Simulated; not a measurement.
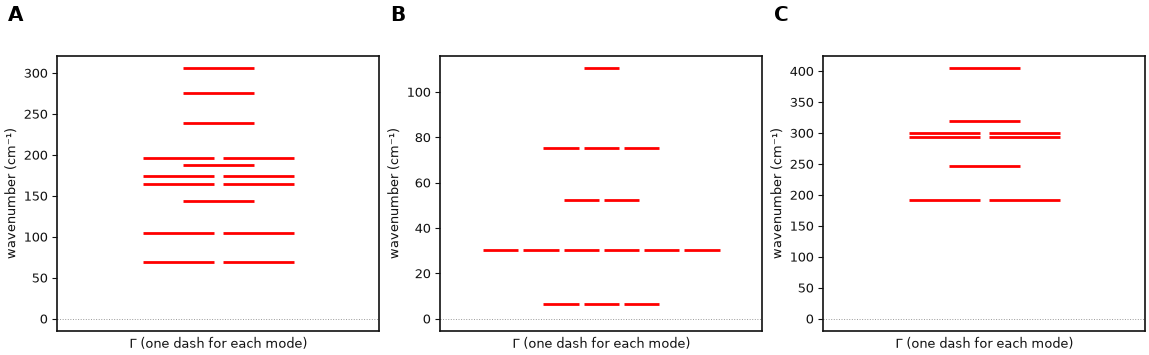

Each panel shows the zone-centre optical phonon frequencies (the three acoustic modes are left out) for one of these solids: Al₅Cu, P4/mmm (No. 123), 15.6 Å³/atom; NbP, P6_3/mmc (No. 194), 16.0 Å³/atom; TlPb₂, Fd-3m (No. 227), 34.4 Å³/atom.

Method: harmonic phonon frequencies at the zone centre with atoms at rest in the given cell, without the long-range term of polar modes, the three translations left out, imaginary frequencies are negative; plane waves with PAW datasets, Γ-centred k mesh. Level: PBE, no spin polarisation.

Match the panels to the solids.

A is Al₅Cu (modes from 69.7 to 305.6 cm⁻¹); B is TlPb₂ (modes from 6.4 to 110.4 cm⁻¹); C is NbP (modes from 192.6 to 404.4 cm⁻¹).

For Al₅Cu, limits of the calculation: metal sensitive to the k mesh.

For NbP, limits of the calculation: metal sensitive to the k mesh.

For TlPb₂, limits of the calculation: metal sensitive to the k mesh.

Cost: 3 timed runs behind this (PBE phonon) took 1.9 to 13 min of wall time each, on 1 to 4 threads of Arm Neoverse V1 or Arm Neoverse V2. The hosts were shared, so the times are rough. The program was a development build.
